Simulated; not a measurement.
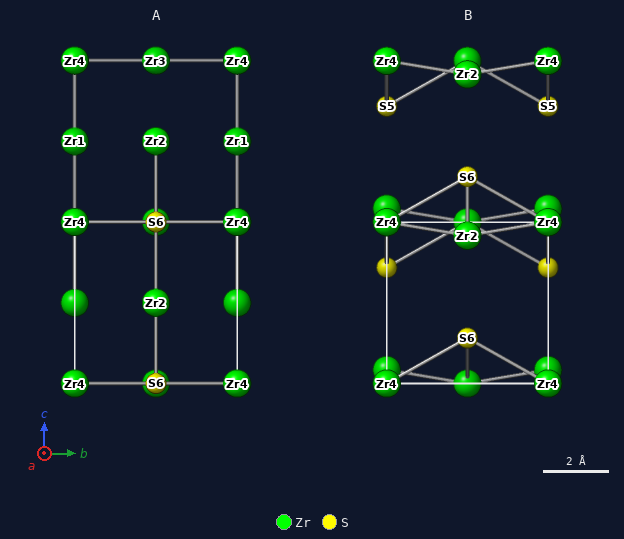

Two geometries of crystalline Zr$_{2}$S (a generated structure, set up in P4/nmm) (coarse preliminary run), drawn at one scale. One is the start of a relaxation, the other its converged end. The picture is a ball-and-stick view of the cell of the calculation, repeated 1 × 1 × 2 with one cell outlined, seen along the a axis.

Level of theory: DFT PBE, scalar-relativistic, plane waves, PAW. (plane-wave cutoff 420 eV; k-point mesh 4 × 4 × 4; occupations gaussian; smearing width 0.1 eV; no spin polarisation; cell and atoms relaxed; force threshold 0.04 eV/Å; at most 70 steps)

### Which one is relaxed?

Structure A is the relaxed one. The largest moves relative to the cell, 2.08 Å, are those of Zr1 and Zr2. Zr1 goes along +c. Largest moves by element: Zr 2.08 Å, S 1.41 Å. Cell: a = b 4.996 → 5.030 Å (+0.7 %), c 4.997 → 5.002 Å (+0.1 %). Volume +1.5 %. Some distances before and after: Zr1–Zr3 2.533 → 3.546 Å, Zr1–S5 1.826 → 2.501 Å, Zr1–S5 (another image) 3.171 → 2.501 Å, Zr3–S5 2.868 → 2.515 Å. New near contacts form, among them: Zr1–S5 (3.17 → 2.50 Å), Zr2–S6 (3.17 → 2.50 Å). Bond angles that change, for instance: S5–Zr3–S5 121.2° → 179.9°, Zr3–S6–Zr3 121.2° → 179.9°, Zr2–S6–Zr3 60.6° → 90.0°. The space group (tolerance 0.01 Å) goes from P4/nmm (No. 129) to P4/mmm (No. 123). After 12 accepted moves (13 points after the start) the energy has fallen by 3218 meV per atom. The largest force component goes from 23 to 0.0062 eV/Å. The pressure goes from 53.89 to 0.02 GPa. The SCF was repeated once at an unchanged geometry on a basis and grid sized afresh for the cell, which shifted the energy by less than 0.05 meV per atom at most. Cost: 87 s on 1 thread of Arm Neoverse V2 (shared host), peak memory 0.4 GiB.
